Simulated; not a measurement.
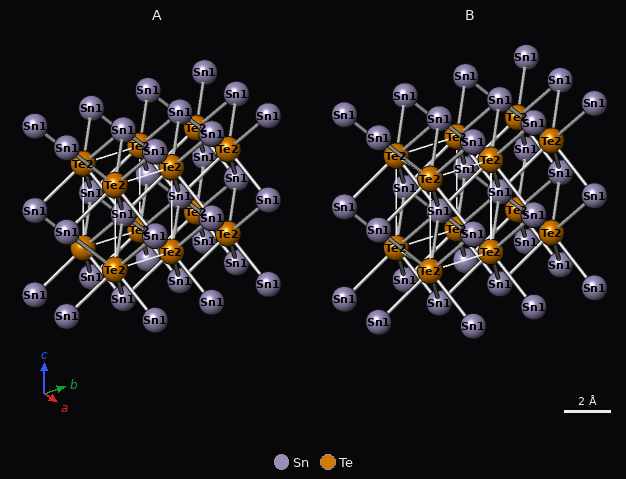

Two geometries of solid SnTe (a generated structure, set up in P-6m2) (coarse preliminary run), drawn at one scale. One is the start of a relaxation, the other its converged end. A ball-and-stick model of the cell of the calculation, repeated 1 × 2 × 1 with one cell outlined, seen slightly off an axis.

Theory: DFT PBE, scalar-relativistic, plane waves, PAW. Set-up: plane-wave cutoff 420 eV; k-point mesh 6 × 6 × 4; occupations gaussian; smearing width 0.1 eV; no spin polarisation; cell and atoms relaxed; force threshold 0.04 eV/Å; at most 70 steps.

> Which one is relaxed?

Structure B is the relaxed one. The atoms keep their places relative to the cell (all moves are under 0.005 Å). The volume changes by +25.4 %, with a = b 3.916 → 4.194 Å (+7.1 %), c 3.819 → 4.173 Å (+9.3 %). Some distances before and after: Sn1–Te2 2.959 → 3.196 Å. The space group stays P-6m2 (No. 187). Over 3 accepted moves (4 points after the start) the energy falls by 308 meV per atom. All forces vanish by symmetry, so only the cell relaxes. The pressure goes from 17.93 to 0.27 GPa. The SCF was repeated once at an unchanged geometry on a basis and grid sized afresh for the cell, which shifted the energy by 1.4 meV per atom at most. Cost: 14 s on 1 thread of Arm Neoverse V1, with other jobs on the host, peak memory 0.34 GiB.

Limits of the set-up: the k-point mesh may be coarse for a cell with partly filled bands.
